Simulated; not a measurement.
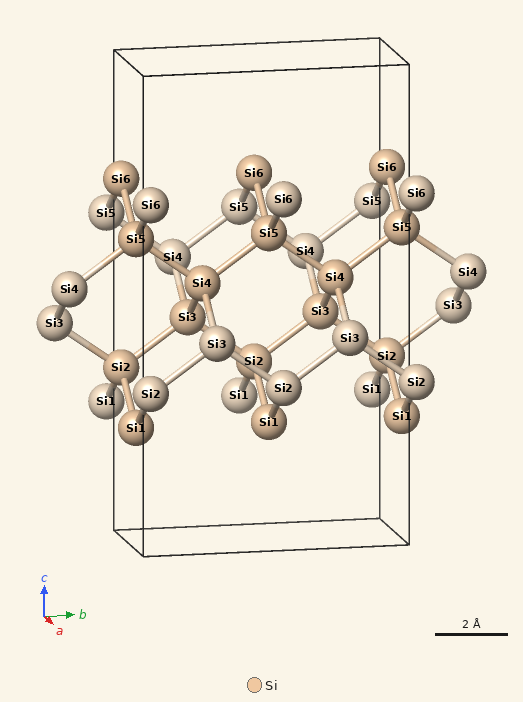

The structure as given in the input (ball-and-stick view of the 1 × 2 repeat of the cell, with the vacuum cut short, seen slightly off an axis; neighbours outside the cell are drawn fainter; atoms are numbered from 1 in the order of the input). Near neighbours in the crystal (not all of them lie inside the picture): Si has 2 Si at 2.34 Å; Si has 4 Si at 2.34 Å.

**Si: a changed input and its effect**

System: Si (slab, 6 atoms in the cell).
Method of run A: DFT, LDA, PAW with the program's default frozen-core files, scalar-relativistic, no spin polarisation.

Text and figures count atoms from 1; the logs count them from 0 in places.

## Input file, run A
```yaml
crystal:
  lattice:
    - [3.8197434381, 0.0, 0.0]
    - [0.0, 3.8197434381, 0.0]
    - [0.0, 0.0, 22.7524]
  atoms:
    - { symbol: Si, position: [0.75, 0.0, 0.3516109022] }
    - { symbol: Si, position: [0.25, 0.0, 0.4109665413] }
    - { symbol: Si, position: [0.25, 0.5, 0.4703221804] }
    - { symbol: Si, position: [0.75, 0.5, 0.5296778196] }
    - { symbol: Si, position: [0.75, 0.0, 0.5890334587] }
    - { symbol: Si, position: [0.25, 0.0, 0.6483890978] }
kpoints:
  mp_grid: { grid: [8, 8, 1] }
scf:
  occupations: { method: fermi_dirac, width: 0.02 }
hamiltonian:
  xc: lda
  pseudopotentials: { kind: paw }
output:
  forces: true
  stress: true
  eigenvalues: true
  populations: true
efield:
  axis: 3
  amplitude: 0
  dipole_correction: true
```

Command:
```bash
dft run input.yaml --threads 2 --pin off --max-ram 4096MiB --backend cpu --events-out ev --progress --plain --runs-dir out
```

Hardware: 2 threads of Arm Neoverse V1, 24 GiB of memory available, shared host.

## Output, shortened to warnings, some set-up lines, iterations and results (run A)
```
Basis set: ecut = 420 eV, 6509 PW (Γ)
Symmetry: 4 space group operations
k-points: 25 of 64
Initial density: superposition of atomic densities (neutral atoms: chi_scale 0, normalization atom), corrected by the library's trained network
[...]
SCF iter   1: F=—  HF=-3647.671131 eV  |F-HF|=—  |Δ(HF+E_count)|=         —  Δρ=2.69e-3  dr2=4.52e-2  ethr=1.77e-3  p=-0.000 e·Å  D=-6.86e-15 V/Å  ΔV_dip=0.00 eV  …
SCF iter   2: F=—  HF=-3647.665616 eV  |F-HF|=—  |Δ(HF+E_count)|=   5.51e-3  Δρ=6.56e-4  dr2=1.08e-2  ethr=1.88e-4  p=0.000 e·Å  D=1.63e-5 V/Å  ΔV_dip=-0.00 eV  …
SCF iter   3: F=—  HF=-3647.664626 eV  |F-HF|=—  |Δ(HF+E_count)|=   9.90e-4  Δρ=2.99e-4  dr2=1.11e-3  ethr=4.48e-5  p=0.000 e·Å  D=3.16e-6 V/Å  ΔV_dip=-0.00 eV  …
SCF iter   4: F=—  HF=-3647.664474 eV  |F-HF|=—  |Δ(HF+E_count)|=   1.52e-4  Δρ=1.34e-4  dr2=2.78e-4  ethr=4.64e-6  p=0.000 e·Å  D=9.16e-7 V/Å  ΔV_dip=-0.00 eV  …
SCF iter   5: F=—  HF=-3647.664428 eV  |F-HF|=—  |Δ(HF+E_count)|=   4.58e-5  Δρ=2.48e-5  dr2=4.05e-6  ethr=1.16e-6  p=0.000 e·Å  D=1.75e-7 V/Å  ΔV_dip=-0.00 eV  …
SCF iter   6: F=—  HF=-3647.664342 eV  |F-HF|=—  |Δ(HF+E_count)|=   8.56e-5  Δρ=6.32e-6  dr2=4.59e-7  ethr=1.69e-8  p=0.000 e·Å  D=1.76e-7 V/Å  ΔV_dip=-0.00 eV  …
SCF iter   7: F=-3647.664342 eV  HF=-3647.664342 eV  |F-HF|=2.49e-8  |Δ(HF+E_count)|=   4.38e-8  Δρ=2.65e-6  dr2=6.80e-8  ethr=4.17e-10  p=0.000 e·Å  D=7.95e-8 V/Å  …
SCF 1 converged in 7 iterations: F = -3647.664342 eV  dr2 = 6.80e-8
SCF converged after 7 iterations
Free energy (F): -3647.664342 eV
Harris-Foulkes:  -3647.664342 eV  (|F-HF|=2.49e-8)
Internal energy: -3647.659415 eV  (E = F + TS)
E sigma→0 (E₀):  -3647.661878 eV
Entropy (-TS):   -0.004927 eV (-0.821 meV/atom)
Fermi energy:    -1.381209 eV
Dipole field:    D = 0.000001 V/Å  (p = 0.000002 e·Å, saw-weighted, corrected)
Work function:   Φ+ = 5.4834 eV   Φ− = 5.4834 eV
Levels:          The Fermi level and band energies are counted from a zero that moves with the ramp; work functions are not
--- Per-component energies (eV) ---
  E_band       = -139.801254
  E_kinetic    = 234.541439
  E_local      = -5711.827297  (includes V_loc(G=0)·N_el)
  E_nonlocal   = 162.902075
  E_hartree    = 2733.372256
  E_xc         = -324.188199
  E_vxc        = -276.471675  (∫ρ·V_xc dr)
  E_paw        = -2915.230227  (= ΣΔE_a)
  E_vpaw       = -15.687703  (= ΣTr[D̂ρ^β])
  E_aug_tail   = 0.000036  (compensation charges beyond the density's cutoff)
  E_efield     = 0.000000  (sawtooth field / dipole correction)
  E_vefield    = 0.000000  (∫n·V_field dr)
  E_ewald      = 2172.264518
  E_core_change = 0.505984  (= ΣΔE_core)
  E_smearing   = -0.004927  (= −TS)
  E_closure    = -0.000000  (closes the sum)
  Σ components = -3647.664342   (vs F -3647.664342, Δ=0.00e0)
--- Forces (eV/Å), atoms counted from 1 ---
  atom   1  Si     0.00000000     0.00000000     0.18839765
  atom   2  Si     0.00000000     0.00000000    -0.16768824
  atom   3  Si     0.00000000     0.00000000     0.04373379
  atom   4  Si     0.00000000     0.00000000    -0.04373380
  atom   5  Si     0.00000000     0.00000000     0.16768755
  atom   6  Si     0.00000000     0.00000000    -0.18839789
  max |Σ_I F_I| component: 9.47e-7 eV/Å
--- Stress (GPa, compression-positive) ---
       -0.346942       0.000000       0.000000
        0.000000      -1.902939       0.000000
        0.000000       0.000000      -0.314596
  P = ⅓ Tr σ = -0.8548 GPa (-8.548 kbar)
--- Löwdin populations: 6 sites ---
  site symbol       q [e]
     0     Si      3.9556
     1     Si      3.9753
     2     Si      3.9265
     3     Si      3.9265
     4     Si      3.9753
     5     Si      3.9556
  spilling = 0.011887 (of n_electrons = 24.000000)
```

The input of run B differs as follows (lines with − go, lines with + come):
```diff
-  mp_grid: { grid: [8, 8, 1] }
+  mp_grid: { grid: [10, 10, 1] }
-  occupations: { method: fermi_dirac, width: 0.02 }
+  occupations: { method: fermi_dirac, width: 0.15 }
+  write_density: true
+  write_potential: true
+  elf: true
+  volumetric_format: npy
```

Predict how the results change.

The energy of run B (smearing taken to zero) is 1.1 meV per atom higher, the joint effect of these numerical settings. The largest force goes from 0.188 to 0.131 eV/Å. The number of SCF iterations is the same. The irreducible k-points go from 25 to 36. On the same kind of shared host run B took about 1.6 times as long.

## Output, shortened to warnings, some set-up lines, iterations and results (run B)
```
WARN: The output density's exchange-correlation potential varies sharply where the density is thin. Do not read a vacuum level from v_tot or v_xc, or from such a field of the output density. On a cell that repeats whose density bears no net charge and no dipole along the vacuum's axis use v_es (v_loc + v_h of the components); under efield.dipole_correction with no amplitude use v_es + v_field, …
Basis set: ecut = 420 eV, 6509 PW (Γ)
Symmetry: 4 space group operations
k-points: 36 of 100
Initial density: superposition of atomic densities (neutral atoms: chi_scale 0, normalization atom), corrected by the library's trained network
[...]
SCF iter   1: F=—  HF=-3647.800580 eV  |F-HF|=—  |Δ(HF+E_count)|=         —  Δρ=2.70e-3  dr2=4.71e-2  ethr=1.77e-3  p=-0.000 e·Å  D=-6.86e-15 V/Å  ΔV_dip=0.00 eV  …
SCF iter   2: F=—  HF=-3647.794870 eV  |F-HF|=—  |Δ(HF+E_count)|=   5.71e-3  Δρ=6.64e-4  dr2=9.41e-3  ethr=1.96e-4  p=-0.000 e·Å  D=-1.22e-5 V/Å  ΔV_dip=0.00 eV  …
SCF iter   3: F=—  HF=-3647.793980 eV  |F-HF|=—  |Δ(HF+E_count)|=   8.89e-4  Δρ=3.00e-4  dr2=8.88e-4  ethr=3.92e-5  p=0.000 e·Å  D=3.78e-7 V/Å  ΔV_dip=-0.00 eV  …
SCF iter   4: F=—  HF=-3647.793847 eV  |F-HF|=—  |Δ(HF+E_count)|=   1.33e-4  Δρ=1.25e-4  dr2=1.58e-4  ethr=3.70e-6  p=-0.000 e·Å  D=-2.05e-7 V/Å  ΔV_dip=0.00 eV  …
SCF iter   5: F=—  HF=-3647.793818 eV  |F-HF|=—  |Δ(HF+E_count)|=   2.89e-5  Δρ=1.70e-5  dr2=1.84e-6  ethr=6.57e-7  p=0.000 e·Å  D=4.17e-7 V/Å  ΔV_dip=-0.00 eV  …
SCF iter   6: F=—  HF=-3647.793733 eV  |F-HF|=—  |Δ(HF+E_count)|=   8.56e-5  Δρ=3.48e-6  dr2=1.08e-7  ethr=7.65e-9  p=-0.000 e·Å  D=-2.01e-8 V/Å  ΔV_dip=0.00 eV  …
SCF iter   7: F=-3647.793733 eV  HF=-3647.793733 eV  |F-HF|=2.24e-9  |Δ(HF+E_count)|=   1.98e-8  Δρ=1.17e-6  dr2=1.09e-8  ethr=4.17e-10  p=-0.000 e·Å  D=-2.94e-8 V/Å  …
SCF 1 converged in 7 iterations: F = -3647.793733 eV  dr2 = 1.09e-8
WARN: The output density's exchange-correlation potential varies sharply where the density is thin. Do not read a vacuum level from v_tot or v_xc, or from such a field of the output density. On a cell that repeats whose density bears no net charge and no dipole along the vacuum's axis use v_es …
SCF converged after 7 iterations
Free energy (F): -3647.793733 eV
Harris-Foulkes:  -3647.793733 eV  (|F-HF|=2.24e-9)
Internal energy: -3647.516839 eV  (E = F + TS)
E sigma→0 (E₀):  -3647.655286 eV
Entropy (-TS):   -0.276894 eV (-46.149 meV/atom)
Fermi energy:    -1.356782 eV
Dipole field:    D = -0.000001 V/Å  (p = -0.000002 e·Å, saw-weighted, corrected)
Work function:   Φ+ = 5.4796 eV   Φ− = 5.4796 eV
[...]
```

## The two runs side by side

| quantity | run A | run B |
| --- | --- | --- |
| outcome | converged | converged |
| free energy per atom (eV) | −607.9441 | −607.9656 |
| energy per atom, smearing taken to zero (eV) | −607.9436 | −607.9425 |
| largest force (eV/Å) | 0.188 | 0.131 |
| SCF iterations | 7 | 7 |
| irreducible k-points | 25 | 36 |
| plane waves at Γ | 6509 | 6509 |
| wall time (shared host) | 10 s | 17 s |

For run B: Warnings: the exchange-correlation potential is rough where the density is thin.
